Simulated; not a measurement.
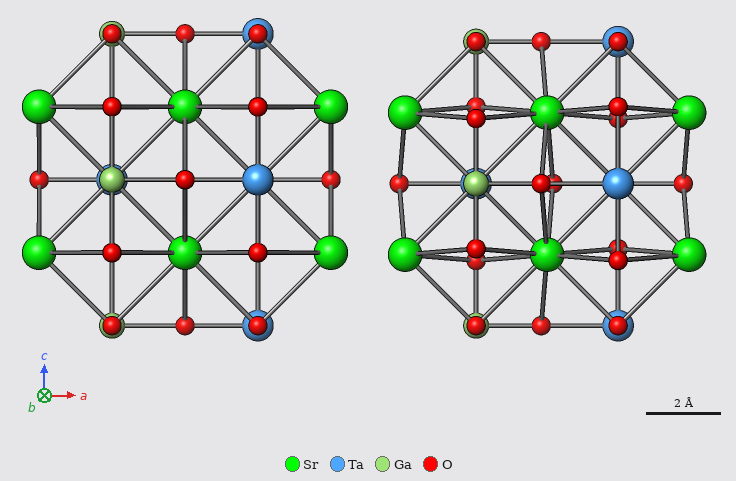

Two geometries of solid Sr2TaGaO6 (built on the K2NaCrF6 type) (coarse preliminary run), drawn at one scale. One is the start of a relaxation, the other its converged end. A ball-and-stick model of the atoms within 5.0 Å of the atom that moves most (axes of the conventional cell (4 times the calculation's cell)), seen along the b axis. Lengths and directions refer to the drawn axes.

The calculation used DFT PBE, scalar-relativistic, plane waves, PAW. Settings: plane-wave cutoff 420 eV; k-point mesh 4 × 4 × 4; occupations gaussian; smearing width 0.1 eV; no spin polarisation; cell and atoms relaxed; force threshold 0.04 eV/Å; at most 70 steps.

Question: Which of the two is the end point?

Answer: The left one is the relaxed one. Case: K2NaCrF6 type (Fm-3m, No. 225). The largest moves relative to the cell, 0.17 Å, are those of O atoms. Sr and Ga and Ta stay in place. The volume changes by +8.5 %, with a = b = c 7.757 → 7.970 Å (+2.7 %). Near-neighbour distances that change, for instance: Ga–O 1.779 → 1.996 Å, O–Ta 2.100 → 1.989 Å, Sr–Ta 3.359 → 3.451 Å, O–Sr 2.747 → 2.818 Å. Among the angles between lasting bonds that change: Sr–O–Sr 173.3° → 179.9°, Sr–O–Ga 93.4° → 89.9°, Sr–O–Ta 86.6° → 90.1°. The space group stays Fm-3m (No. 225). After 5 accepted moves (7 points after the start) the energy has fallen by 377 meV per atom. The largest force component goes from 7.4 to 0.00018 eV/Å. Pressure: 16.72 GPa at the start and 0.05 GPa at the end. The SCF was repeated twice at an unchanged geometry on a basis and grid sized afresh for the cell, which shifted the energy by 5.6 meV per atom at most.

The PBE cell relaxation behind this (10 atoms in its input) took 30 s of wall time on one thread of Arm Neoverse V2, with a peak memory of 0.43 GiB. The command was `dft run input.yaml --threads 1 --pin off --max-ram 2560MiB --backend cpu --events-out ev --progress --plain --runs-dir out`. The host was shared with other jobs. The program was a development build.
